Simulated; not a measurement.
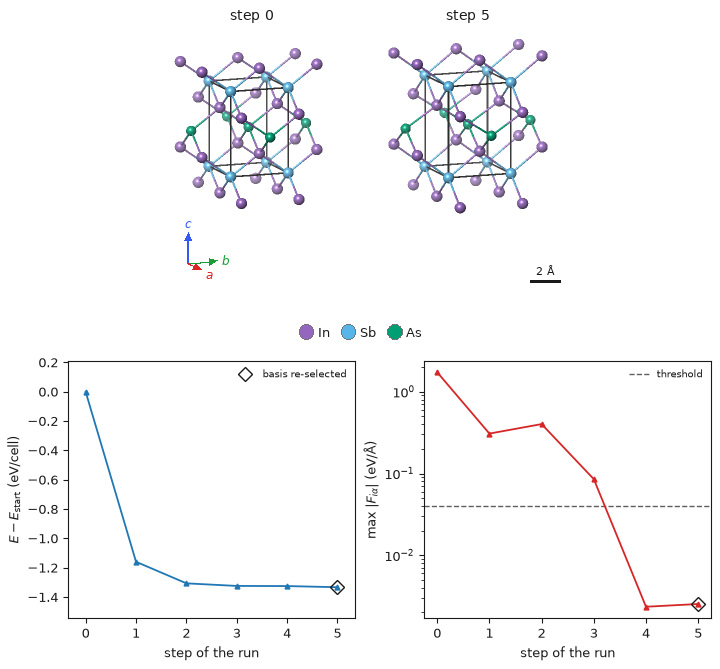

First and last geometry of a relaxation of a crystal of In$_{2}$SbAs (a generated structure, set up in P-4m2) (coarse preliminary run), with the history of the run. A ball-and-stick model of the cell of the calculation, seen slightly off an axis.

Computed with an electronic-structure code, DFT PBE, scalar-relativistic, plane waves, PAW.

Input
```yaml
crystal:
  lattice:
    - [4.2027357, 0.0, 0.0]
    - [0.0, 4.2027357, 0.0]
    - [0.0, 0.0, 5.94356582]
  atoms:
    - { symbol: In, position: [0.5, 0.0, 0.75] }
    - { symbol: In, position: [0.0, 0.5, 0.25] }
    - { symbol: Sb, position: [0.0, 0.0, 0.0] }
    - { symbol: As, position: [0.5, 0.5, 0.5] }
basis:
  ecutwfc: 420
kpoints:
  mp_grid: { grid: [4, 4, 4] }
hamiltonian:
  xc: pbe
scf:
  occupations: { method: gaussian, width: 0.1 }
  lower_state_search: "off"
output:
  forces: true
  stress: true
  eigenvalues: true
relax:
  adjacent_minimum: "off"
  f_tol: 0.04
  max_steps: 70
  cell: { stress_tol: 0.4 }
```

Run as
```bash
dft run input.yaml --threads 1 --pin off --max-ram 2560MiB --backend cpu --events-out ev --progress --plain --runs-dir out
```

What do the curves and the structures tell?

Answer. It converged. After 4 accepted moves (5 points after the start) the energy has fallen by 1.332 eV per cell of the calculation. The largest force component goes from 1.7 to 0.0025 eV/Å. Pressure: 17.30 GPa at the start and 0.09 GPa at the end. The SCF was repeated once at an unchanged geometry on a basis and grid sized afresh for the cell, which shifted the energy by 7.7 meV per cell of the calculation at most. The largest moves relative to the cell, 0.11 Å, are those of In1 and In2. In2 goes along +c. Sb and As stay in place. The drawn cell changes as follows: a = b 4.203 → 4.562 Å (+8.5 %), c 5.944 → 6.345 Å (+6.8 %); the volume changes by +25.8 %. Some distances before and after: In1–Sb3 2.574 → 2.840 Å, In1–As4 2.574 → 2.719 Å. Bond angles that change, for instance: As4–In1–As4 109.5° → 114.0°, In1–As4–In1 109.5° → 114.0°, Sb3–In1–Sb3 109.5° → 106.8°. The space group stays P-4m2 (No. 115).

```csv
step,"E − E(0), meV/atom","largest force component, eV/Å","pressure, GPa","volume, Å³/atom",note
0,0.00,1.7285,17.30,26.245,
1,-289.72,0.3077,4.76,30.164,
2,-326.48,0.4019,0.46,32.765,
3,-330.91,0.0854,0.16,32.921,
4,-331.15,0.0024,0.02,33.013,
5,-333.07,0.0025,0.09,33.013,"same geometry, new basis"
```

Limits of the set-up: the k-point mesh may be coarse for a cell with partly filled bands.

The PBE cell relaxation behind this (4 atoms in its input) took 29 s of wall time on one thread of Intel Xeon 6975P-C (Granite Rapids), with a peak memory of 0.45 GiB. The host was shared, and the program was a development build.
